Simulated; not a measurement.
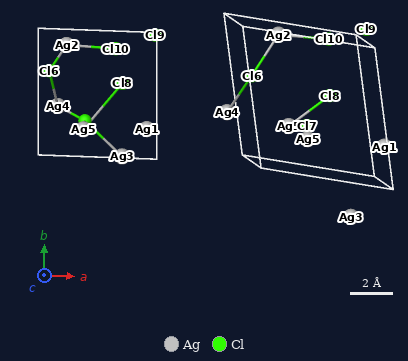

Two geometries of an amorphous cell of composition AgCl (coarse preliminary run), drawn at one scale. One is the start of a relaxation, the other its converged end. Style: ball-and-stick. Shown: the cell of the calculation, along the c axis.

Theory: DFT PBE, scalar-relativistic, plane waves, PAW. (plane-wave cutoff 420 eV; k-point mesh 2 × 2 × 2; occupations gaussian; smearing width 0.1 eV; mesh shifted by (0.5, 0.5, 0.5); no spin polarisation; cell and atoms relaxed; force threshold 0.04 eV/Å; at most 70 steps)

### Which geometry has the lower energy?

The right one is the relaxed one. Case: atoms packed at random at 1.00 times the crystal's volume. The atom that moves furthest relative to the cell is Ag3 (2.23 Å along [0 −3 1]). By element the largest moves are Ag 2.23 Å, Cl 1.24 Å. Cell: a 5.702 → 6.529 Å (+14.5 %), b 6.085 → 6.926 Å (+13.8 %), c 6.396 → 6.960 Å (+8.8 %), α 93.9° → 104.7°, β 86.3° → 71.1°, γ 92.3° → 107.8°. Volume +26.5 %. Some distances before and after: Ag4–Cl7 2.402 → 5.542 Å, Ag4–Cl10 5.532 → 3.255 Å, Ag3–Cl7 2.615 → 4.861 Å, Ag1–Cl9 2.474 → 4.686 Å. New near contacts form, among them: Ag1–Cl9 (another periodic image) (4.81 → 2.89 Å), Ag3–Cl6 (3.81 → 2.81 Å), Ag3–Cl7 (another periodic image) (4.88 → 2.93 Å). Near contacts open, among them: Ag1–Cl9 (2.47 → 4.69 Å), Ag2–Cl9 (2.56 → 3.89 Å), Ag3–Cl7 (2.62 → 4.86 Å), Ag4–Cl7 (2.40 → 5.54 Å). Among the angles between lasting bonds that change: Cl8–Ag4–Cl9 87.1° → 171.6°, Cl8–Ag3–Cl10 92.7° → 158.0°, Cl6–Ag2–Cl7 107.3° → 154.6°. Over 22 accepted moves (25 points after the start) the energy falls by 3.497 eV per cell of the calculation. The largest force component goes from 1.5 to 0.027 eV/Å. The pressure goes from 5.37 to 0.00 GPa. The line search rejected the trial step at point 22 of the run, counted from 0. At 2 points the geometry stayed and the basis and grid were re-selected for the new cell (energy shift of 77.1 meV per cell of the calculation at most each time). The run took 4 min on 2 threads of Arm Neoverse N1 (shared host), peak memory 0.55 GiB.

Limits of the set-up: the periodic images lie only 5.7 Å apart, so the values are limited by the cell's size.
